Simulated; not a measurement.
System: antifluorite-type Li₂S, space group Fm-3m, 3 atoms in the primitive cell, relaxed with r2SCAN; unstrained, cubic a = 5.691 Å. The cell is strained along z with the other two lengths held; symmetry fixes the atoms. Points keep the names of the unstrained cell; those that the strain makes unlike carry their directions on the cubic axes x, y, z. PBE, built-in PAW set, no spin polarisation, no spin-orbit coupling, 8×8×8 k mesh, 420 eV cutoff, Fermi-Dirac smearing of 0.02 eV.

At 0 % the lowest conduction levels at the points plotted lie 3.39 eV (X [100]/[010]), 3.39 eV (X [001]) and 4.29 eV (Γ) above the valence top at Γ.

How does each level move from −0.34 % to +4 %?

Answer. X [100]/[010] falls by 0.07 eV, X [001] rises by 0.11 eV and Γ falls by 0.26 eV. Unstrained, the X points are equivalent. At +4 % the lowest conduction level is 3.31 eV at X [100]/[010] and 3.48 eV at X [001] above the valence top, a splitting of 0.16 eV, or 40 meV for each 1 % of strain on average.

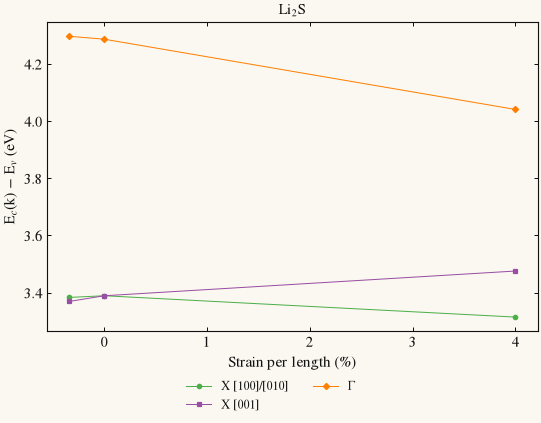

Lowest conduction level at each named k point, counted from the valence-band top at Γ.

```csv
strain,X [100]/[010] (eV),X [001] (eV),Γ (eV)
−0.34 %,3.38,3.37,4.30
0 %,3.39,3.39,4.29
+4 %,3.31,3.48,4.04
```

The strain splits the threefold valence top at Γ, and levels count from its highest part. LDA, GGA and most meta-GGA functionals understate gaps. The cell was built by a generator and needn't be a form met in nature.

Run times: 3 timed runs behind this (PBE single point; inputs of 3 atoms) took 0.57 to 1.5 s of wall time each, on 2 to 4 threads (processor not recorded). The program was a development build.
